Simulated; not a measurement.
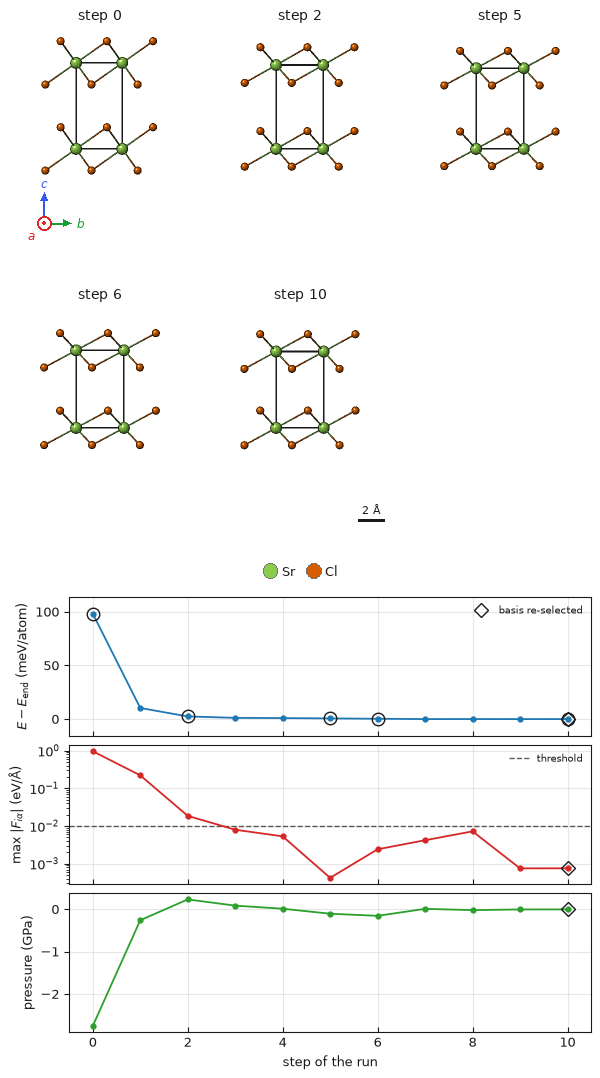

Frames of a relaxation of solid SrCl₂ (built on the CdI2 type), marked on the history of the run. A ball-and-stick model of the cell of the calculation, seen along the a axis.

Level of theory: DFT PBEsol, scalar-relativistic, plane waves, PAW.

The input:
```yaml
crystal:
  lattice:
    - [4.2479609858, 0.0, 0.0]
    - [-2.123980493, 3.678842128, 0.0]
    - [0.0, 0.0, 6.8528427224]
  atoms:
    - { symbol: Sr, position: [0.0, 0.0, 0.0] }
    - { symbol: Cl, position: [0.3333333333, 0.6666666667, 0.252] }
    - { symbol: Cl, position: [0.6666666667, 0.3333333333, 0.748] }
basis:
  ecutwfc: 420
  ecutrho_ratio: 4
kpoints:
  mp_grid: { grid: [10, 10, 6] }
hamiltonian:
  xc: pbesol
scf:
  occupations: { method: gaussian, width: 0.05 }
output:
  forces: true
  stress: true
  eigenvalues: true
relax:
  f_tol: 0.01
  max_steps: 60
  cell: { stress_tol: 0.04 }
```

Run as
```bash
dft run input.yaml --threads 4 --pin off --max-ram 8192MiB --backend cpu --events-out ev --progress --plain --runs-dir out
```

Describe the path.

Answer. After 9 accepted moves (10 points after the start) the energy has fallen by 98.3 meV per atom. Largest force component: 0.97 eV/Å at the start, 0.00075 eV/Å at the end. Pressure: −2.75 GPa at the start and 0.00 GPa at the end. At 1 point the geometry stayed and the basis and grid were re-selected for the new cell (energy shift of less than 0.05 meV per atom at most each time). The largest moves relative to the cell, 0.15 Å, are those of Cl2 and Cl3. Cl3 goes along +c. Sr stays in place. Cell: a = b 4.248 → 4.380 Å (+3.1 %), c 6.853 → 6.084 Å (−11.2 %). Volume −5.6 %. Among the contacts that change: Sr1–Cl2 3.000 → 2.881 Å. Among the angles between lasting bonds that change: Cl2–Sr1–Cl2 90.2° → 99.0°, Sr1–Cl2–Sr1 90.2° → 99.0°, Cl2–Sr1–Cl3 89.8° → 81.0°. The space group stays P-3m1 (No. 164). Energy changes below include the shifts from bases selected anew. From step 0 to 2: Cl atoms move most (0.26 Å), volume +1.1 %, energy −95.8 meV per atom. From step 2 to 5: volume −0.8 %, energy −1.8 meV per atom. From step 5 to 6: Cl atoms move most (0.05 Å), volume −3.4 %, energy −0.3 meV per atom. From step 6 to 10: Cl atoms move most (0.03 Å), volume −2.5 %, energy −0.3 meV per atom.

```json
{"step": "0", "E − E(0), meV/atom": "0.00", "largest force component, eV/Å": "0.9662", "pressure, GPa": "-2.75", "volume, Å³/atom": "35.698", "note": ""}
{"step": "1", "E − E(0), meV/atom": "-87.95", "largest force component, eV/Å": "0.2218", "pressure, GPa": "-0.26", "volume, Å³/atom": "35.469", "note": ""}
{"step": "2", "E − E(0), meV/atom": "-95.84", "largest force component, eV/Å": "0.0186", "pressure, GPa": "0.23", "volume, Å³/atom": "36.081", "note": ""}
{"step": "3", "E − E(0), meV/atom": "-97.16", "largest force component, eV/Å": "0.0080", "pressure, GPa": "0.09", "volume, Å³/atom": "36.632", "note": ""}
{"step": "4", "E − E(0), meV/atom": "-97.37", "largest force component, eV/Å": "0.0053", "pressure, GPa": "0.01", "volume, Å³/atom": "36.477", "note": ""}
{"step": "5", "E − E(0), meV/atom": "-97.68", "largest force component, eV/Å": "0.0004", "pressure, GPa": "-0.11", "volume, Å³/atom": "35.795", "note": ""}
{"step": "6", "E − E(0), meV/atom": "-97.99", "largest force component, eV/Å": "0.0024", "pressure, GPa": "-0.16", "volume, Å³/atom": "34.565", "note": ""}
{"step": "7", "E − E(0), meV/atom": "-98.30", "largest force component, eV/Å": "0.0042", "pressure, GPa": "0.01", "volume, Å³/atom": "33.922", "note": ""}
{"step": "8", "E − E(0), meV/atom": "-98.28", "largest force component, eV/Å": "0.0072", "pressure, GPa": "-0.02", "volume, Å³/atom": "33.276", "note": ""}
{"step": "9", "E − E(0), meV/atom": "-98.32", "largest force component, eV/Å": "0.0008", "pressure, GPa": "-0.01", "volume, Å³/atom": "33.697", "note": ""}
{"step": "10", "E − E(0), meV/atom": "-98.31", "largest force component, eV/Å": "0.0008", "pressure, GPa": "0.00", "volume, Å³/atom": "33.697", "note": "same geometry, new basis"}
```

Limits of the set-up: without a dispersion correction the spacing of layers or molecules that only dispersion holds together is unreliable.

Time and hardware: the PBEsol cell relaxation behind this (3 atoms in its input) took 22 s of wall time on 4 threads of Arm Neoverse V1, with a peak memory of 0.46 GiB. The host was shared with other jobs. The program was a development build.
